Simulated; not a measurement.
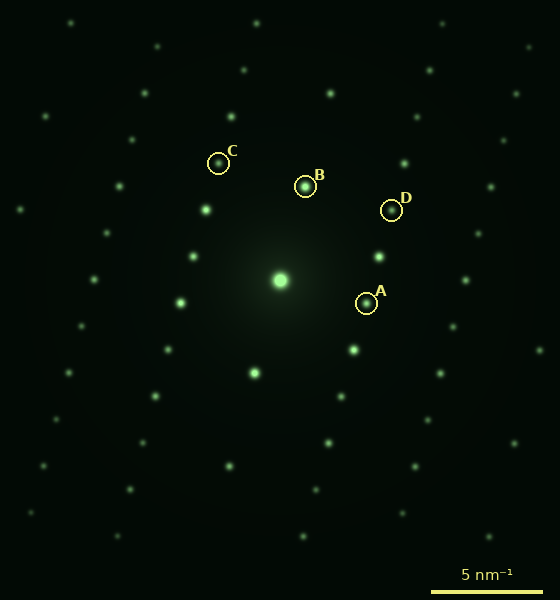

The pattern is a kinematic simulation for 200 kV electrons (no multiple scattering; isotropic B = 0.5 Å²). The zone axis points towards the electron source and the pattern is seen from the source side.

The sample is Al, space group P6_3/mmc (No. 194), a = 2.84 Å, c = 4.58 Å (hexagonal axes). Structure: the input geometry of an electronic-structure calculation (not necessarily at equilibrium); the starting structure was generated, so it need not be a known form of this composition.

Spot A is indexed 0 -1 0 and spot B 0 0 -2.

Question: Index the other marked spots.

Answer: C = −A + B = 0 1 -2 (d = 1.676 Å). D = A + B = 0 -1 -2 (d = 1.676 Å).

Question: Which zone axis is this?

Answer: The cross product of A and B is parallel to [100]; every spot obeys hu + kv + lw = 0.

Question: What are the spacings of A and B and the angle between them?

Answer: d(A) = 2.463 Å, d(B) = 2.288 Å, and the angle is 90.0°.

The r2SCAN single point behind this (2 atoms in its input) took 12 s of wall time on 2 threads (processor not recorded). The program was a development build.
